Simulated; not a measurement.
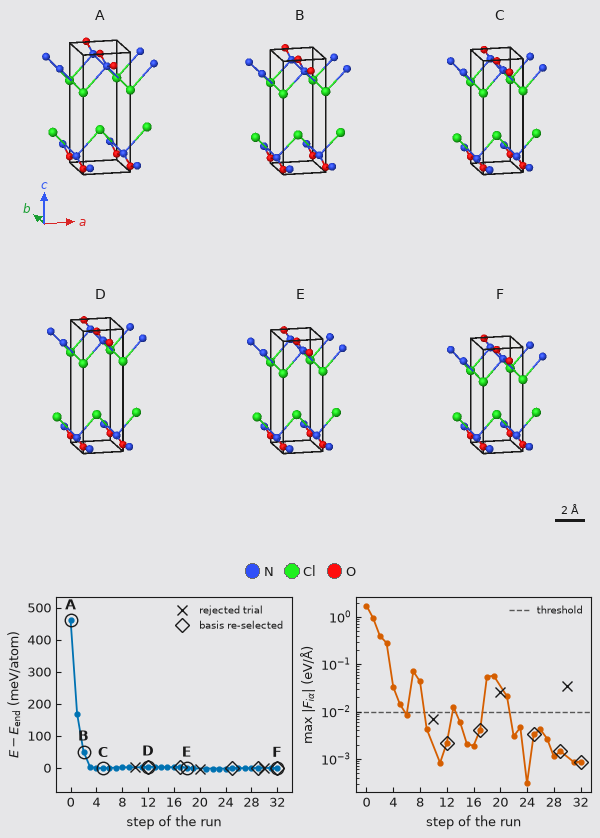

Frames of a relaxation of a crystal of NClO (built on the AlClO-59 type type), marked on the history of the run. The picture is a ball-and-stick view of the cell of the calculation, seen slightly off an axis.

These are results of DFT, PBEsol, plane waves, PAW, not measurements. (plane-wave cutoff 420 eV; k-point mesh 6 × 6 × 4; occupations fermi dirac; smearing width 0.03 eV; no spin polarisation; cell and atoms relaxed; force threshold 0.01 eV/Å; at most 120 steps)

### What happens along the run?

Over 24 accepted moves (32 points after the start) the energy falls by 460 meV per atom. Largest force component: 1.7 eV/Å at the start, 0.00087 eV/Å at the end. The pressure goes from −16.64 to −0.01 GPa. The line search rejected the trial steps at points 10, 20, 30 of the run, counted from 0. The SCF was repeated 5 times at an unchanged geometry on a basis and grid sized afresh for the cell, which shifted the energy by 2.2 meV per atom at most. The largest moves relative to the cell, 0.12 Å, are those of O atoms. By element the largest moves are O 0.12 Å, N 0.04 Å, Cl 0.03 Å. The drawn cell changes as follows: a 3.402 → 2.860 Å (−15.9 %), b 3.920 → 3.629 Å (−7.4 %), c 8.584 → 7.472 Å (−13.0 %); the volume changes by −32.3 %. Among the contacts that change: Cl–N 2.484 → 2.130 Å, N–O 2.145 → 1.882 Å, N–O 2.016 → 1.832 Å. The space group stays Pmmn (No. 59). Cost: 79 s on 2 threads of Arm Neoverse V2 (shared host), peak memory 0.42 GiB. Energy changes below include the shifts from bases selected anew. From step 0 to 2: Cl atoms move most (0.21 Å), volume −19.4 %, energy −409 meV per atom. From step 2 to 5: O atoms move most (0.12 Å), volume −7.8 %, energy −51.5 meV per atom. From step 5 to 12: Cl atoms move most (0.18 Å), volume +7.5 %, energy +4.7 meV per atom. From step 12 to 18: Cl atoms move most (0.19 Å), volume −8.5 %, energy −3.4 meV per atom. From step 18 to 32: Cl atoms move most (0.17 Å), volume −7.4 %, energy −0.9 meV per atom.

| step | E − E(0), meV/atom | largest force component, eV/Å | pressure, GPa | volume, Å³/atom | note |
| --- | --- | --- | --- | --- | --- |
| 0 | 0.00 | 1.7220 | -16.64 | 19.079 |  |
| 1 | -290.48 | 0.9328 | -11.68 | 16.896 |  |
| 2 | -409.12 | 0.3957 | -5.26 | 15.377 |  |
| 3 | -456.53 | 0.2818 | -0.35 | 14.237 |  |
| 4 | -460.76 | 0.0329 | 0.31 | 14.090 |  |
| 5 | -460.60 | 0.0142 | -0.01 | 14.185 |  |
| 6 | -460.50 | 0.0086 | 0.02 | 14.231 |  |
| 7 | -458.83 | 0.0706 | 0.43 | 14.918 |  |
| 8 | -458.23 | 0.0431 | 0.20 | 15.183 |  |
| 9 | -458.20 | 0.0043 | 0.00 | 15.230 |  |
| 10 | -458.06 | 0.0069 | 0.02 | 15.279 | rejected |
| 11 | -458.14 | 0.0008 | 0.00 | 15.252 |  |
| 12 | -455.89 | 0.0022 | -0.32 | 15.252 | same geometry, new basis |
| 13 | -457.21 | 0.0124 | -0.02 | 14.870 |  |
| 15 | -457.70 | 0.0021 | 0.01 | 14.707 |  |
| 16 | -457.81 | 0.0019 | 0.00 | 14.668 |  |
| 17 | -456.56 | 0.0042 | -0.11 | 14.668 | same geometry, new basis |
| 18 | -459.27 | 0.0536 | 0.16 | 13.952 |  |
| 19 | -461.62 | 0.0575 | 0.28 | 13.229 |  |
| 20 | -462.24 | 0.0253 | 0.04 | 12.855 | rejected |
| 22 | -461.96 | 0.0030 | 0.00 | 13.119 |  |
| 23 | -462.07 | 0.0046 | 0.03 | 13.062 |  |
| 24 | -462.03 | 0.0003 | 0.01 | 13.082 |  |
| 25 | -459.99 | 0.0033 | -0.05 | 13.082 | same geometry, new basis |
| 26 | -460.86 | 0.0042 | 0.13 | 12.824 |  |
| 27 | -460.69 | 0.0027 | 0.02 | 12.902 |  |
| 29 | -460.12 | 0.0014 | -0.02 | 12.943 | same geometry, new basis |
| 30 | -460.12 | 0.0350 | -0.21 | 12.934 | rejected |
| 31 | -460.19 | 0.0009 | -0.01 | 12.925 |  |
| 32 | -460.13 | 0.0009 | -0.01 | 12.925 | same geometry, new basis |

Limits of the set-up: without a dispersion correction the spacing of layers or molecules that only dispersion holds together is unreliable.
